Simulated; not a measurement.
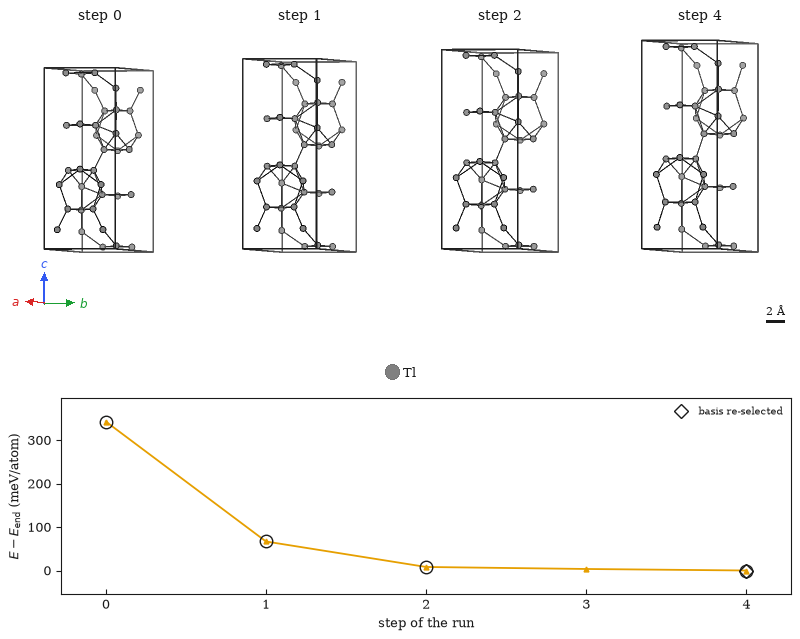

Frames of a relaxation of crystalline Tl (built on the alpha-boron_166 type) (coarse preliminary run), marked on the history of the run. Style: ball-and-stick. Shown: the conventional cell (3 times the calculation's cell), from a free direction. Lengths and directions refer to the drawn axes.

Case: alpha-boron type (R-3m, No. 166).

The calculation used an electronic-structure code, DFT PBE, scalar-relativistic, plane waves, PAW.

The input:
```yaml
crystal:
  lattice:
    - [4.0189706272, 2.3203537735, 6.8539611964]
    - [-4.0189706272, 2.3203537735, 6.8539611964]
    - [0.0, -4.6407075469, 6.8539611964]
  atoms:
    - { symbol: Tl, position: [0.01019, 0.65361, 0.01019] }
    - { symbol: Tl, position: [0.01019, 0.01019, 0.65361] }
    - { symbol: Tl, position: [0.65361, 0.01019, 0.01019] }
    - { symbol: Tl, position: [0.98981, 0.34639, 0.98981] }
    - { symbol: Tl, position: [0.34639, 0.98981, 0.98981] }
    - { symbol: Tl, position: [0.98981, 0.98981, 0.34639] }
    - { symbol: Tl, position: [0.22118, 0.6306, 0.22118] }
    - { symbol: Tl, position: [0.22118, 0.22118, 0.6306] }
    - { symbol: Tl, position: [0.6306, 0.22118, 0.22118] }
    - { symbol: Tl, position: [0.77882, 0.3694, 0.77882] }
    - { symbol: Tl, position: [0.3694, 0.77882, 0.77882] }
    - { symbol: Tl, position: [0.77882, 0.77882, 0.3694] }
basis:
  ecutwfc: 420
kpoints:
  mp_grid: { grid: [3, 3, 3] }
hamiltonian:
  xc: pbe
scf:
  occupations: { method: gaussian, width: 0.1 }
  lower_state_search: "off"
output:
  forces: true
  stress: true
  eigenvalues: true
relax:
  adjacent_minimum: "off"
  f_tol: 0.04
  max_steps: 70
  cell: { stress_tol: 0.4 }
```

Run as
```bash
dft run input.yaml --threads 1 --pin off --max-ram 2560MiB --backend cpu --events-out ev --progress --plain --runs-dir out
```

> What happens along the run?

The largest moves relative to the cell, 0.20 Å, are those of Tl1, Tl2, Tl3, Tl4, Tl5 and Tl6. Tl2 goes in a general direction near [1 2 0]. The drawn cell changes as follows: a = b 8.038 → 8.570 Å (+6.6 %), c 20.562 → 23.636 Å (+15.0 %); the volume changes by +30.7 %. Near-neighbour distances that change, for instance: Tl1–Tl2 2.866 → 3.374 Å, Tl7–Tl11 2.917 → 3.324 Å, Tl1–Tl7 2.942 → 3.309 Å, Tl1–Tl11 2.953 → 3.304 Å. Bond angles that change, for instance: Tl4–Tl1–Tl7 129.2° → 139.7°, Tl2–Tl1–Tl4 115.0° → 107.3°. The space group stays R-3m (No. 166). After 3 accepted moves (4 points after the start) the energy has fallen by 343 meV per atom. The largest force component goes from 2 to 0.0059 eV/Å. Pressure: 11.43 GPa at the start and −0.03 GPa at the end. At 1 point the geometry stayed and the basis and grid were re-selected for the new cell (energy shift of 3.5 meV per atom at most each time). The run took 56 s on 1 thread of Intel(R) Xeon(R) Platinum 8375C CPU @ 2.90GHz (Ice Lake) (shared host), peak memory 0.82 GiB. Energy changes below include the shifts from bases selected anew. From step 0 to 1: Tl atoms move most (0.16 Å), volume +13.5 %, energy −276 meV per atom. From step 1 to 2: Tl atoms move most (0.07 Å), volume +11.3 %, energy −58.6 meV per atom. From step 2 to 4: Tl atoms move most (0.10 Å), volume +3.4 %, energy −8.1 meV per atom.
